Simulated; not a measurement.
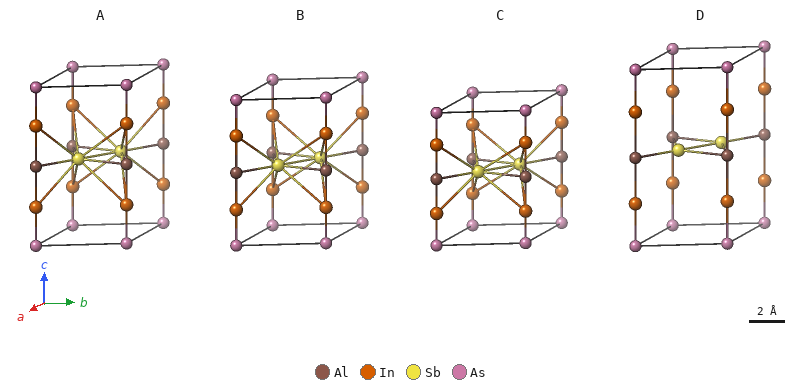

4 geometries from one relaxation of solid AlIn₂Sb₂As (a generated structure, set up in P6/mmm) (coarse preliminary run), in shuffled order. A ball-and-stick model of the cell of the calculation, seen slightly off an axis.

The calculation used an electronic-structure code, DFT PBE, scalar-relativistic, plane waves, PAW. Settings: plane-wave cutoff 420 eV; k-point mesh 6 × 6 × 2; occupations gaussian; smearing width 0.1 eV; no spin polarisation; cell and atoms relaxed; force threshold 0.04 eV/Å; at most 70 steps.

Order the frames from highest to lowest energy.

Answer. C, B, A, D. They are steps 0, 2, 4, 10, at +11.462 eV per cell of the calculation, +3.748 eV per cell of the calculation, +1.009 eV per cell of the calculation relative to the last. The largest moves relative to the cell, 0.013 Å, are those of In atoms. Sb and Al and As stay in place. The volume changes by +41.7 %, with a = b 5.154 → 5.320 Å (+3.2 %), c 7.876 → 10.475 Å (+33.0 %). Some distances before and after: Al–In 2.037 → 2.721 Å, As–In 1.901 → 2.516 Å, In–Sb 3.606 → 4.104 Å, Al–Sb 2.976 → 3.071 Å. The space group stays P6/mmm (No. 191). The energy falls by 11.462 eV per cell of the calculation in 8 accepted moves (10 points after the start). Largest force component: 8.5 eV/Å at the start, 0.023 eV/Å at the end. Pressure: 36.85 GPa at the start and −0.09 GPa at the end. The SCF was repeated twice at an unchanged geometry on a basis and grid sized afresh for the cell, which shifted the energy by 0.304 eV per cell of the calculation at most.

Limits of the set-up: the k-point mesh may be coarse for a cell with partly filled bands.

Run time: the PBE cell relaxation behind this (6 atoms in its input) needed 80 s of wall time on one thread of Arm Neoverse V2, with a peak memory of 0.56 GiB. The command was `dft run input.yaml --threads 1 --pin off --max-ram 2560MiB --backend cpu --events-out ev --progress --plain --runs-dir out`. The host was shared, and the program was a development build.
